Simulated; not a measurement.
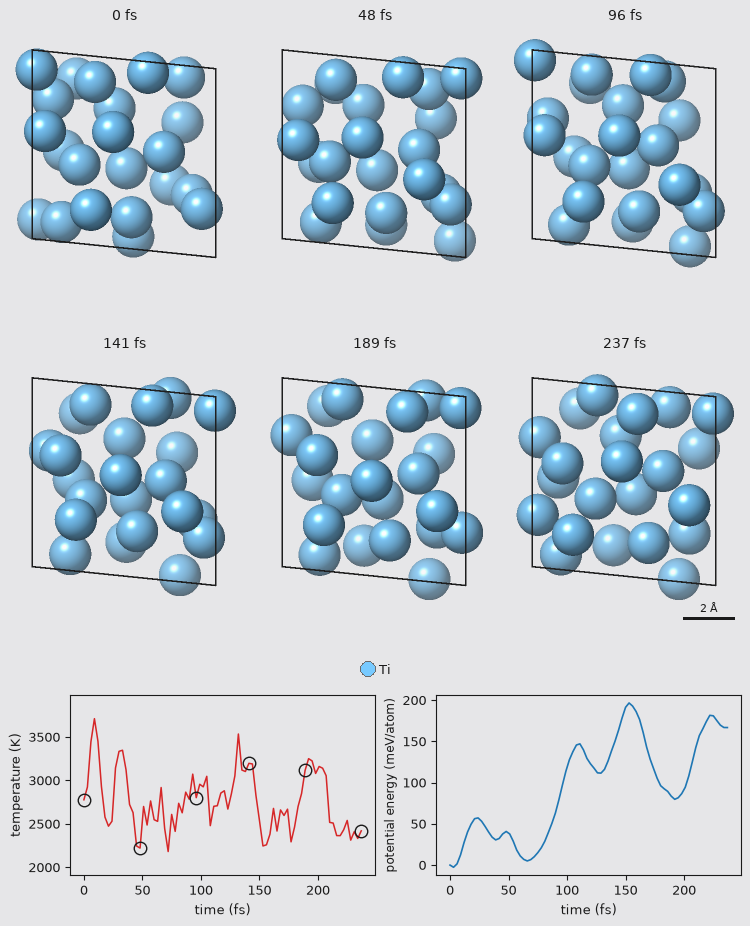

A Born-Oppenheimer molecular dynamics run of an amorphous cell of composition Ti (22 atoms in the cell), 237 fs long. Frames and the history of the run. Style: spheres-only. Shown: the simulation cell, along the a axis. Atoms that leave the cell re-enter on the other side.

Computed with DFT PBE, scalar-relativistic, plane waves, PAW. Run with plane-wave cutoff 420 eV; k-point mesh 1 × 1 × 1; Fermi-Dirac smearing 0.251 eV; volume 1.04 times that of the reference cell; set temperature 2910 K; time step 3 fs.

### Describe the run.

Root-mean-square distances from the starting positions over the second half, with the common drift of all atoms taken out: Ti 0.73 Å. Against the typical shortest distance between atoms in the first frame, about 2.5 Å these are large excursions, but over 237 fs one can't yet tell strong vibration from the start of diffusion. The mean temperature in the second half is 2736 K (standard deviation 346 K). The potential energy in the second half lies on average 139 meV per atom above the first frame. The mean pressure there is 6.6 GPa.

Limits of the set-up: the k-point mesh may be coarse for a cell with partly filled bands; the periodic images lie only 7.3 Å apart, so the values are limited by the cell's size.

The PBE dynamics run behind this (22 atoms in its input) needed 6.2 min of wall time on 2 threads of Arm Neoverse V1, with a peak memory of 0.67 GiB. The command was `dft run input.yaml --threads 2 --pin off --max-ram 5120MiB --backend cpu --events-out ev --progress --plain --runs-dir out`. The host was shared with other jobs. The program was a development build.
